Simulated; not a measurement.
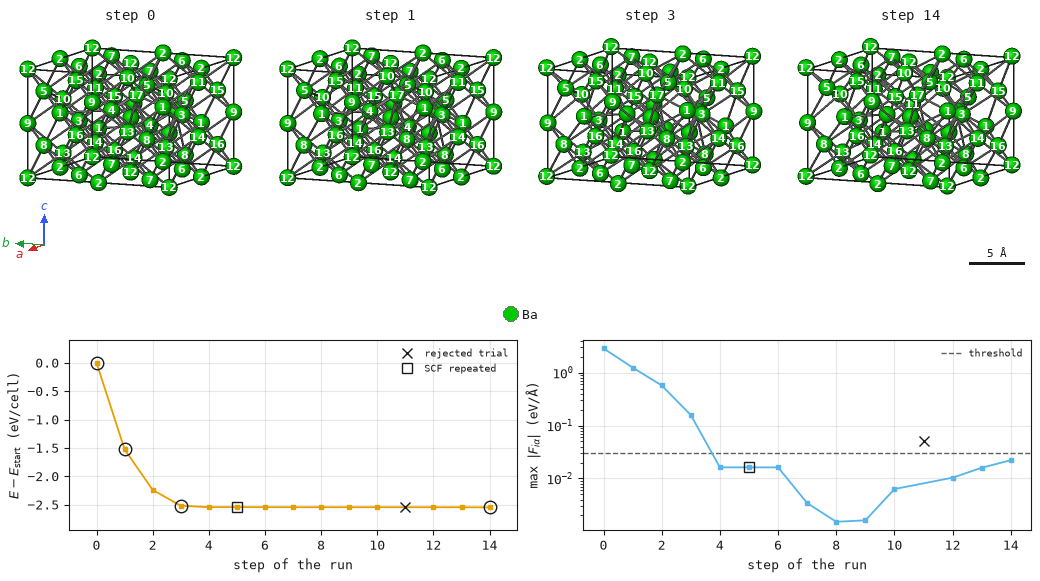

Frames of a relaxation of a defect cell of composition Ba, marked on the history of the run. The picture is a ball-and-stick view of the conventional cell (2 times the calculation's cell) (origin shifted), seen from a free direction. Lengths and directions refer to the drawn axes.

It is an interstitial Ba in bcc Ba. The run was meant to prepare an end point of a later path (interstitial hop) calculation, from a guessed geometry; whether the relaxed structure still is that end point isn't judged here.

Level of theory: DFT PBE-D3(BJ), scalar-relativistic, plane waves, PAW. Settings: plane-wave cutoff 420 eV; k-point mesh 2 × 2 × 2; occupations gaussian; smearing width 0.15 eV; no spin polarisation; atoms relaxed in a fixed cell; force threshold 0.03 eV/Å; at most 60 steps.

Q: Describe the path.

A: The largest moves, 0.64 Å, are those of Ba1 and Ba5. Ba1 goes roughly along [−2 −1 −2]. The cell doesn't change. Among the contacts that change: Ba1–Ba5 4.347 → 5.383 Å, Ba1–Ba10 4.347 → 5.354 Å, Ba4–Ba10 4.347 → 5.321 Å, Ba1–Ba4 5.020 → 4.061 Å. The energy falls by 2.546 eV per cell of the calculation in 12 accepted moves (14 points after the start). Largest force component: 2.9 eV/Å at the start, 0.022 eV/Å at the end. The line search rejected the trial step at point 11 of the run, counted from 0. 1 step only repeated the SCF at the same geometry. The forces were under the threshold at step 4 (counted from 0), but the run went on from there. The run took 2.7 min on 4 threads of Arm Neoverse V1, with other jobs on the host, peak memory 2.8 GiB. From step 0 to 1: Ba atoms move most (0.20 Å), energy −1.526 eV per cell of the calculation. From step 1 to 3: Ba atoms move most (0.37 Å), energy −0.993 eV per cell of the calculation. From step 3 to 14: Ba1 moves most (0.15 Å), energy −27.9 meV per cell of the calculation.

```csv
step,"E − E(0), meV/atom","largest force component, eV/Å",note
0,0.00,2.8654,
1,-89.75,1.2475,
2,-131.72,0.5716,
3,-148.13,0.1579,
4,-149.55,0.0162,
5,-149.55,0.0162,"same geometry, SCF repeated"
6,-149.55,0.0162,
7,-149.61,0.0034,
8,-149.61,0.0015,
9,-149.61,0.0016,
10,-149.62,0.0063,
11,-149.39,0.0509,rejected
12,-149.65,0.0104,
13,-149.70,0.0160,
14,-149.77,0.0222,
```
